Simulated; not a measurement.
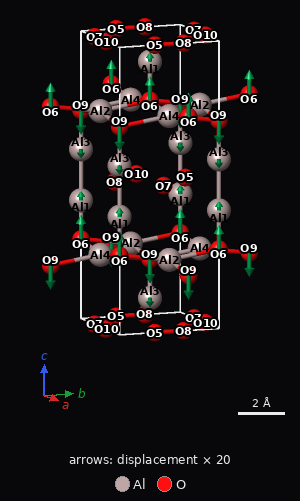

A relaxation of crystalline Al$_{2}$O$_{3}$ (built on the K2Ga3-139 type type). The starting structure is drawn; green arrows show the displacements (the part carried along by the change of the cell is left out), 20 times their true length.

Style: ball-and-stick. Shown: the conventional cell (2 times the calculation's cell), slightly off an axis. Lengths and directions refer to the drawn axes.

These are results of DFT, r2SCAN+rVV10, plane waves, PAW, not measurements.

Input
```yaml
crystal:
  lattice:
    - [-2.3607568571, 2.3607568571, 6.4543947492]
    - [2.3607568571, -2.3607568571, 6.4543947492]
    - [2.3607568571, 2.3607568571, -6.4543947492]
  atoms:
    - { symbol: Al, position: [0.4112406044, 0.4112406044, 0.0] }
    - { symbol: Al, position: [0.75, 0.25, 0.5] }
    - { symbol: Al, position: [0.5887593956, 0.5887593956, 0.0] }
    - { symbol: Al, position: [0.25, 0.75, 0.5] }
    - { symbol: O, position: [0.3551142436, 0.0, 0.3551142436] }
    - { symbol: O, position: [0.2762015147, 0.2762015147, 0.0] }
    - { symbol: O, position: [0.0, 0.3551142436, 0.3551142436] }
    - { symbol: O, position: [0.6448857564, 0.0, 0.6448857564] }
    - { symbol: O, position: [0.7237984853, 0.7237984853, 0.0] }
    - { symbol: O, position: [0.0, 0.6448857564, 0.6448857564] }
kpoints:
  mp_grid: { grid: [8, 8, 8] }
hamiltonian:
  xc: r2scan
  dispersion: rvv10
scf:
  occupations: { method: fermi_dirac, width: 0.03 }
relax:
  f_tol: 0.01
  cell: {}
  max_steps: 120
```

Launched with:
```bash
dft run input.yaml --threads 4 --pin off --max-ram 4608MiB --backend cpu --events-out ev --progress --plain --runs-dir out
```

Atoms of which element are displaced furthest, and by how much?

Oxygen: up to 0.055 Å, against 0.021 Å for aluminium.

Describe the change and its energy.

The largest moves relative to the cell, 0.055 Å, are those of O6 and O9. O6 goes along +c. Largest moves by element: O 0.055 Å, Al 0.021 Å. Cell: a = b 4.722 → 4.766 Å (+0.9 %), c 12.909 → 13.009 Å (+0.8 %). Volume +2.7 %. Near-neighbour distances that change, for instance: Al2–O6 2.385 → 2.416 Å, Al1–Al3 2.292 → 2.267 Å, Al1–O6 1.743 → 1.723 Å, O5–O8 1.368 → 1.375 Å. The space group stays I4/mmm (No. 139). After 5 accepted moves (6 points after the start) the energy has fallen by 2.8 meV per atom. Largest force component: 0.34 eV/Å at the start, 0.002 eV/Å at the end. The pressure goes from 0.54 to −0.01 GPa. The SCF was repeated once at an unchanged geometry on a basis and grid sized afresh for the cell, which shifted the energy by 0.1 meV per atom at most. The run took 92 s on 4 threads of AMD EPYC (Zen 3) (shared host), peak memory 1.1 GiB.
